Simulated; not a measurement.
**Cd₄Te₃Se: density, localisation and related maps**

```
Cd Se Te
1.0
    -6.38966    6.38966    0.00000
    -6.39080   -0.00114    6.38321
     0.00114    6.39080    6.38321
Cd Se Te
8 2 6
Cartesian
  -12.7116 6.4574 6.4394
  -9.5167 3.2626 6.4394
  -9.5851 6.3891 3.1968
  -6.3902 3.1943 9.4604
  -6.3902 3.1943 3.1968
  -9.5851 6.3891 9.4604
  -9.6534 9.5156 6.4394
  -6.4586 6.3208 6.4394
  -11.1825 7.9865 7.9931
  -7.9876 4.7917 7.9931
  -7.9760 7.9983 4.7885
  -11.1931 11.1708 11.1717
  -4.7811 4.8034 4.7885
  -7.9983 7.9760 11.1717
  -7.9865 11.1825 7.9597
  -4.7917 7.9876 7.9597
```

Space group Amm2; a generated structure, not necessarily the stable one.

Method: DFT PBEsol, scalar-relativistic, plane waves, PAW.

The density is the valence pseudo-density of a PAW calculation; it isn't the true density close to the nuclei.

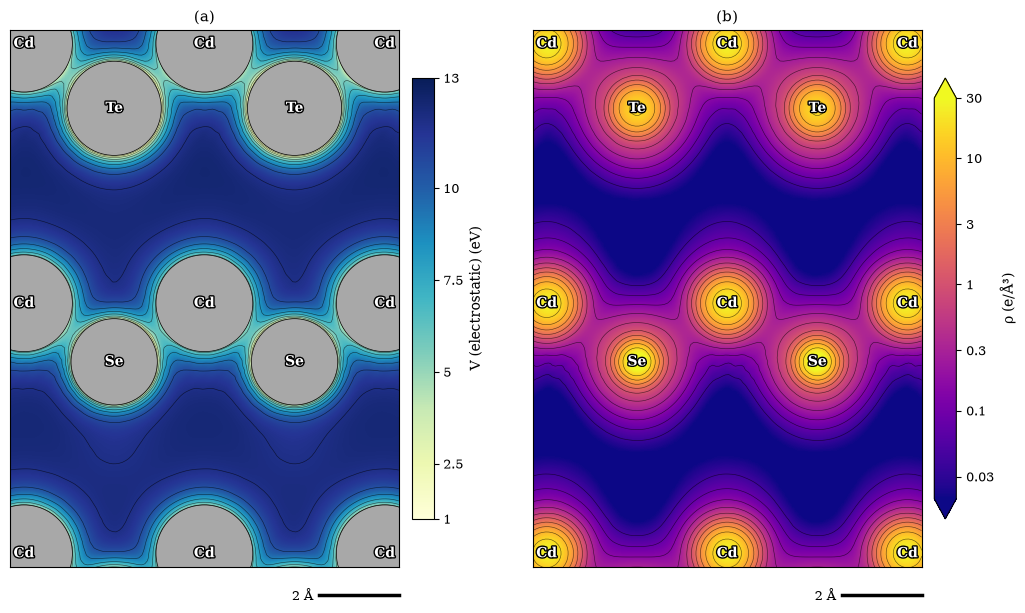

Figure 1. (a) electrostatic potential energy of an electron; (b) valence charge density (pseudo) on the (011̄) plane of the calculation cell. Grey discs cover the atomic cores in the potential map.

Q: Read the bonding off the picture.

A:
- The plane passes through Cd, Se and Te nuclei.
- Cd–Te (2.78 Å): the density is about 0.37 e/Å³ at the midpoint.
- Between the atoms the lowest density in this plane is 0.007 e/Å³.
- Outside the cores the potential energy rises away from the atoms and is highest about 2.7 Å from the nearest atoms; its zero is arbitrary.

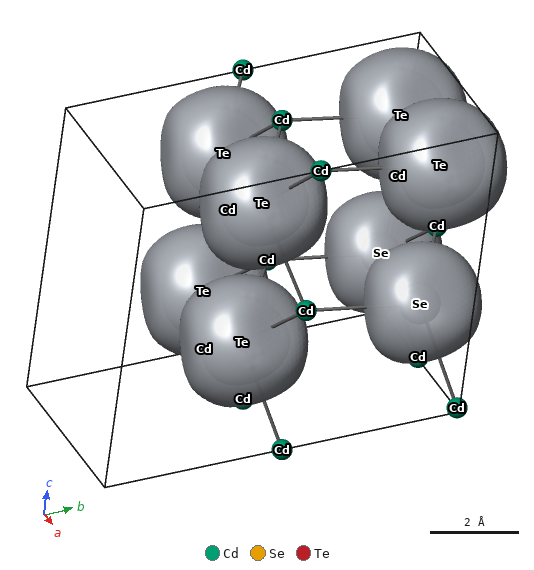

Figure 2. Isosurface of the ELF at 0.55 (grey), seen slightly off an axis. Core shells and regions of very low density are left out. Sticks mark near contacts.

Q: Describe the localisation domains.

A: The ELF exceeds this value in two regions wrapped around Se (the valence shell of each) and six regions wrapped around Te (the valence shell of each), counted in one cell of 16 atoms. Regions shared between cells count once. Profiles from the grid: Cd–Se (2.66 Å): the ELF is about 0.40 at the midpoint and 0.15 at its lowest between the atoms. Cd–Te (2.78 Å): the ELF is about 0.50 at the midpoint and 0.20 at its lowest between the atoms.

Q: Does the calculation give a band gap?

A: It is gapped, with a Kohn–Sham gap of 0.34 eV at the computed k-points, an upper bound to the gap of this method.

Run time: the PBEsol cell relaxation behind this (16 atoms in its input) needed 20 min (wall time) on 4 threads of Arm Neoverse N1, with a peak memory of 3.7 GiB. Launch command: `dft run input.yaml --threads 4 --pin off --max-ram 10240MiB --backend cpu --events-out ev --progress --plain --runs-dir out`. The host was shared, and the program was a development build.
